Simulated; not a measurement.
# Single-point calculation of Cu (part 2 of 2)

The same run, continued: Cu (slab, 6 atoms in the cell); DFT, PBE, all-electron LAPW, scalar-relativistic, no spin polarisation; 14×9×1 k-mesh, Fermi–Dirac smearing of 0.08 eV.

Geometry of the input (Å; fractional positions):
```
2.5590  0.0000  0.0000
0.0000  4.2211  0.0000
0.0000  0.0000  21.1710
Cu 0.2500  0.7500  0.3779
Cu 0.7500  0.2500  0.4128
Cu 0.7500  0.7500  0.4826
Cu 0.2500  0.2500  0.5174
Cu 0.2500  0.7500  0.5872
Cu 0.7500  0.2500  0.6221
```

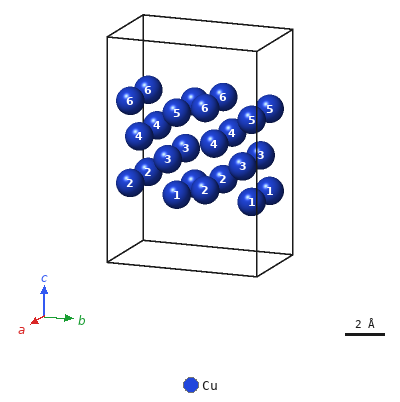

The input geometry (spheres-only view of the 2 × 2 repeat of the cell, with the vacuum cut short, seen slightly off an axis; atoms are numbered from 1 in the order of the input). An atom can appear more than once, as a periodic image.

Output, continued
```
  k-point 39: bands = ["-110.4643", "-110.4643", "-110.3096", "-110.3096", "-110.0176", "-110.0176", "-67.8875", "-67.8875", "-67.8391", "-67.8391", "-67.8326", "-67.8326", "-67.7327", "-67.7327", "-67.6960", "-67.6960", "-67.6591", "-67.6591", "-67.4733", "-67.4733", "-67.4028", "-67.4028", "-67.3580", "-67.3580", "-2.4984", "-2.4984", "-2.2648", "-2.2648", "-1.7840", "-1.7840", "-1.5016", "-1.5016", "-1.4000", "-1.4000", "-1.0388", "-1.0388", "-0.5889", "-0.5889", "-0.3695", "-0.3695", "-0.2148", "-0.2148", "-0.0325", "-0.0325", "0.1896", "0.1896", "0.2964", "0.2964", "0.4524", "0.4524", "0.6392", "0.6392", "0.7255", "0.7255", "2.7154", "2.7154", "3.0256", "3.0256", "3.6243", "3.6243", "6.9022", "6.9022", "7.6842", "7.6842", "8.5915", "8.5915", "10.0477", "10.0477", "11.2439"]
--- Löwdin populations: 6 sites ---
  site symbol       q [e]
     0     Cu     28.9007
     1     Cu     28.8668
     2     Cu     28.8503
     3     Cu     28.8503
     4     Cu     28.8668
     5     Cu     28.9007
  spilling = 0.004392 (of n_electrons = 174.000000)
```

File dos.tsv
```
# E-E_F[eV]	g_bin_mean(E)[states/eV]	N(E)
# format = dft-dos/2
# fermi_ev = 2.028217
# fermi_mp_grid = 14 9 1
# fermi_mp_shift = 0 0 0
# tetrahedron_fermi_ev = 2.017476
# g_bin_mean(E): the states in a bin one row spacing wide, centred on E, divided by that spacing. States that the method places at a single energy (under output.dos.method: tetrahedron, those of a tetrahedron whose four corners have one energy) are counted whole in the row whose bin holds that energy (on the edge of two bins, in the lower row). The sum of g_bin_mean over a run of rows, times the row spacing, is the number of states from half a spacing under the first of them to half a spacing over the last (a plain sum, not the trapezoid rule).
-14.000000	0.000000e0	4.800000e1
-13.800000	0.000000e0	4.800000e1
-13.600000	0.000000e0	4.800000e1
-13.400000	0.000000e0	4.800000e1
-13.200000	0.000000e0	4.800000e1
-13.000000	0.000000e0	4.800000e1
-12.800000	0.000000e0	4.800000e1
-12.600000	0.000000e0	4.800000e1
-12.400000	0.000000e0	4.800000e1
-12.200000	0.000000e0	4.800000e1
-12.000000	0.000000e0	4.800000e1
-11.800000	0.000000e0	4.800000e1
-11.600000	0.000000e0	4.800000e1
-11.400000	0.000000e0	4.800000e1
-11.200000	0.000000e0	4.800000e1
-11.000000	0.000000e0	4.800000e1
-10.800000	0.000000e0	4.800000e1
-10.600000	0.000000e0	4.800000e1
-10.400000	0.000000e0	4.800000e1
-10.200000	0.000000e0	4.800000e1
-10.000000	0.000000e0	4.800000e1
-9.800000	0.000000e0	4.800000e1
-9.600000	0.000000e0	4.800000e1
-9.400000	0.000000e0	4.800000e1
-9.200000	0.000000e0	4.800000e1
-9.000000	0.000000e0	4.800000e1
-8.800000	0.000000e0	4.800000e1
-8.600000	7.703812e-2	4.800000e1
-8.400000	4.478524e-1	4.806468e1
-8.200000	4.575722e-1	4.814835e1
-8.000000	4.427371e-1	4.824167e1
-7.800000	4.537550e-1	4.832974e1
-7.600000	4.776535e-1	4.842340e1
-7.400000	4.700093e-1	4.851835e1
-7.200000	4.783036e-1	4.861276e1
-7.000000	5.668602e-1	4.871056e1
-6.800000	5.929763e-1	4.884035e1
-6.600000	9.254273e-1	4.898184e1
-6.400000	9.253538e-1	4.916775e1
-6.200000	1.045206e0	4.935705e1
-6.000000	1.402863e0	4.961081e1
-5.800000	1.208735e0	4.988011e1
-5.600000	1.054886e0	5.010230e1
-5.400000	1.394645e0	5.030864e1
-5.200000	1.693937e0	5.065895e1
-5.000000	2.147660e0	5.099900e1
-4.800000	3.981542e0	5.161608e1
-4.600000	6.268060e0	5.250482e1
-4.400000	3.321357e0	5.361093e1
-4.200000	9.753629e0	5.477060e1
-4.000000	1.056914e1	5.697551e1
-3.800000	9.556266e0	5.887626e1
-3.600000	1.221648e1	6.099264e1
-3.400000	1.195997e1	6.357269e1
-3.200000	1.518668e1	6.631788e1
-3.000000	2.077051e1	7.020787e1
-2.800000	2.305516e1	7.382604e1
-2.600000	2.537815e1	7.917533e1
-2.400000	2.095697e1	8.371791e1
-2.200000	1.986797e1	8.807267e1
-2.000000	2.149450e1	9.208526e1
-1.800000	3.014814e1	9.706900e1
-1.600000	3.224669e1	1.026664e2
-1.400000	2.119687e1	1.098603e2
-1.200000	3.393379e0	1.112186e2
-1.000000	2.579286e0	1.117778e2
-0.800000	2.117958e0	1.122522e2
-0.600000	2.135922e0	1.126490e2
-0.400000	2.247543e0	1.131174e2
-0.200000	2.309249e0	1.135636e2
0.000000	2.060933e0	1.140218e2
0.200000	2.049267e0	1.144011e2
0.400000	2.031731e0	1.148272e2
0.600000	2.011882e0	1.152263e2
0.800000	1.794124e0	1.156093e2
1.000000	2.469723e0	1.160319e2
1.200000	2.275232e0	1.165128e2
1.400000	1.906614e0	1.169403e2
1.600000	1.618408e0	1.172657e2
1.800000	1.674160e0	1.176093e2
2.000000	2.068373e0	1.179774e2
2.200000	1.514751e0	1.183392e2
2.400000	1.770370e0	1.186531e2
2.600000	1.827945e0	1.190382e2
2.800000	1.831969e0	1.193881e2
3.000000	2.146710e0	1.197807e2
3.200000	1.952324e0	1.202110e2
3.400000	1.777277e0	1.206037e2
3.600000	1.343666e0	1.208890e2
3.800000	1.221065e0	1.211421e2
4.000000	1.531005e0	1.214196e2
4.200000	1.440205e0	1.217128e2
4.400000	1.352174e0	1.219956e2
4.600000	1.534026e0	1.222790e2
4.800000	2.207093e0	1.226384e2
5.000000	3.509751e0	1.232242e2
5.200000	3.109772e0	1.239118e2
5.400000	3.609395e0	1.245275e2
5.600000	3.503228e0	1.253070e2
5.800000	2.859065e0	1.259239e2
6.000000	3.581095e0	1.265173e2
6.200000	4.032006e0	1.273533e2
6.400000	3.900012e0	1.281290e2
6.600000	3.929679e0	1.288695e2
6.800000	3.869765e0	1.296898e2
7.000000	3.845338e0	1.304294e2
7.200000	3.906669e0	1.312315e2
7.400000	4.175730e0	1.319957e2
7.600000	4.340961e0	1.328531e2
7.800000	4.673573e0	1.337852e2
8.000000	3.825840e0	1.346425e2
```

File populations.tsv
```
# site	symbol	l	j	q
# orbitals = lowdin
# n_electrons = 174.000000
# spilling = 0.004392
# projection_atom_Cu: 1s2 2s2 2p6 3s2 3p6 3d10 4s1
0	Cu	0_1S	-	1.999995
0	Cu	0_2S	-	1.999756
0	Cu	0_3S	-	1.993515
0	Cu	0_4S	-	1.080076
0	Cu	1_2P	-	5.999998
0	Cu	1_3P	-	5.999219
0	Cu	2_3D	-	9.828110
1	Cu	0_1S	-	1.999993
1	Cu	0_2S	-	1.999667
1	Cu	0_3S	-	1.991114
1	Cu	0_4S	-	1.067163
1	Cu	1_2P	-	5.999999
1	Cu	1_3P	-	5.999268
1	Cu	2_3D	-	9.809640
2	Cu	0_1S	-	1.999993
2	Cu	0_2S	-	1.999618
2	Cu	0_3S	-	1.989850
2	Cu	0_4S	-	1.053070
2	Cu	1_2P	-	5.999999
2	Cu	1_3P	-	5.999282
2	Cu	2_3D	-	9.808536
3	Cu	0_1S	-	1.999993
3	Cu	0_2S	-	1.999618
3	Cu	0_3S	-	1.989850
3	Cu	0_4S	-	1.053070
3	Cu	1_2P	-	5.999999
3	Cu	1_3P	-	5.999282
3	Cu	2_3D	-	9.808536
4	Cu	0_1S	-	1.999993
4	Cu	0_2S	-	1.999667
4	Cu	0_3S	-	1.991114
4	Cu	0_4S	-	1.067163
4	Cu	1_2P	-	5.999999
4	Cu	1_3P	-	5.999268
4	Cu	2_3D	-	9.809640
5	Cu	0_1S	-	1.999995
5	Cu	0_2S	-	1.999756
5	Cu	0_3S	-	1.993515
5	Cu	0_4S	-	1.080076
5	Cu	1_2P	-	5.999998
5	Cu	1_3P	-	5.999219
5	Cu	2_3D	-	9.828110
```

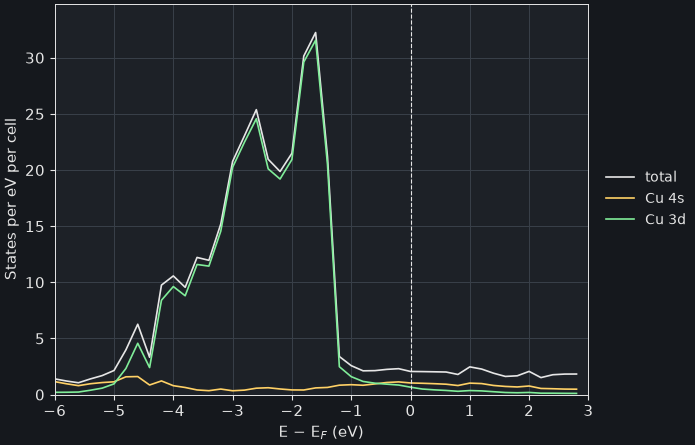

Density of states (projected on atomic shells), with energies from the Fermi level. There are states at the Fermi level: a metal at this level of theory.

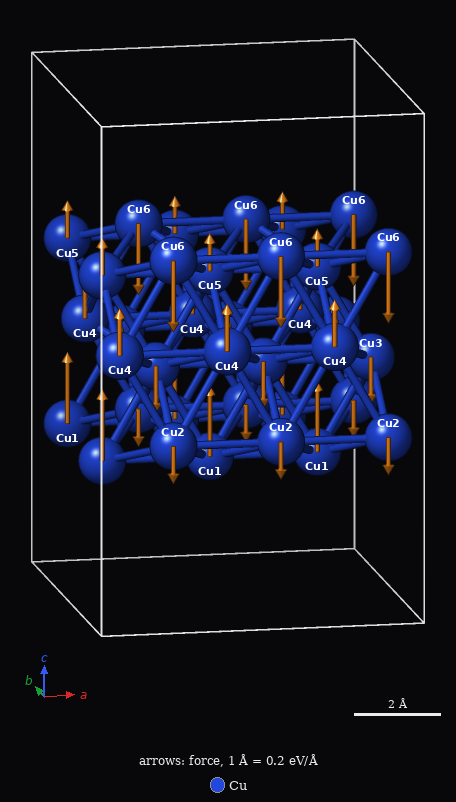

Forces on the atoms as orange arrows (ball-and-stick view of the 3 × 2 repeat of the cell, with the vacuum cut short, seen slightly off an axis; atoms are numbered from 1 in the order of the input). The largest act on Cu1, Cu6 (0.34 eV/Å); Cu3, Cu4 (0.23 eV/Å); Cu2, Cu5 (0.18 eV/Å). The geometry is not a stationary point of this energy.

Results in brief

- outcome: converged
- electrons in bands: 114
- free energy: −270203.8422 eV
- Fermi energy: 2.028 eV
- electronic character: metal
- largest force (length of the vector): 0.344 eV/Å
- hardware: 2 threads of AMD EPYC (Zen 3), 32 GiB of memory available, shared host
- wall time: 4.9 min (CPU time 9.7 min)
- peak memory: 1.2 GiB
